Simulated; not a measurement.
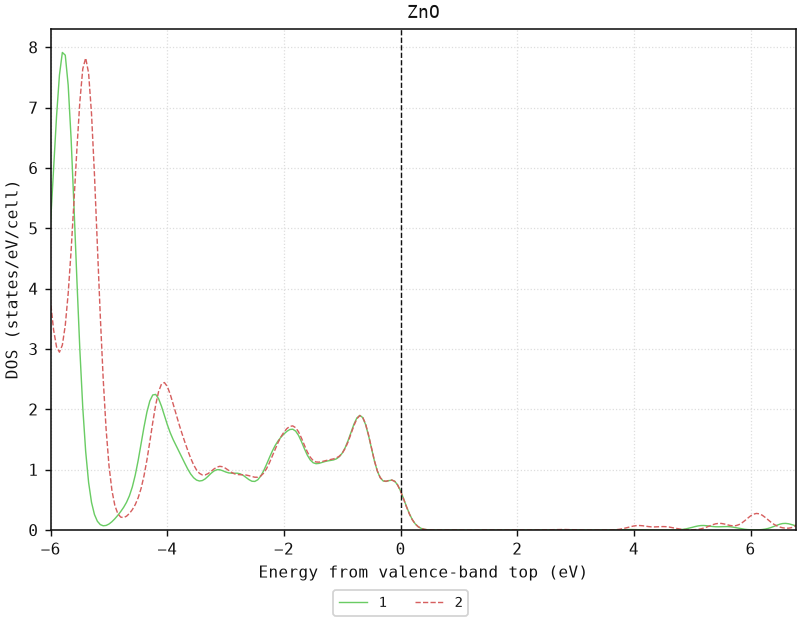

Total densities of states of ZnO, space group Fm-3m, 2 atoms in the cell, rocksalt type, by two methods on the same cell. The curves are built from the levels of the k mesh with Gaussians 0.4 eV wide, which also blur the band edges. Each is counted from its own valence-band top.

Question: Which curve is which? The methods: dielectric-dependent PBE0 (fraction 1/eps_inf of PBE), r2SCAN0.

Answer: 1 is r2SCAN0; 2 is dielectric-dependent PBE0 (fraction 1/eps_inf of PBE). r2SCAN0 gives a gap of 3.91 eV and dielectric-dependent PBE0 (fraction 1/eps_inf of PBE) gives a gap of 2.78 eV.

Settings. r2SCAN0: DFT, r2SCAN0, plane waves, PAW, no spin polarisation, 8×8×8 k mesh, 500 eV cutoff. dielectric-dependent PBE0 (fraction 1/eps_inf of PBE): DFT, dielectric-dependent PBE0 (fraction 1/eps_inf of PBE), plane waves, PAW, no spin polarisation, 8×8×8 k mesh, 420 eV cutoff.

Cost: of two timed runs behind this (inputs of 2 atoms), the shorter took 62 s of wall time and the longer 75 s, on 2 threads (processor not recorded). Among them: r2SCAN0 single point, 75 s. The program was a development build.
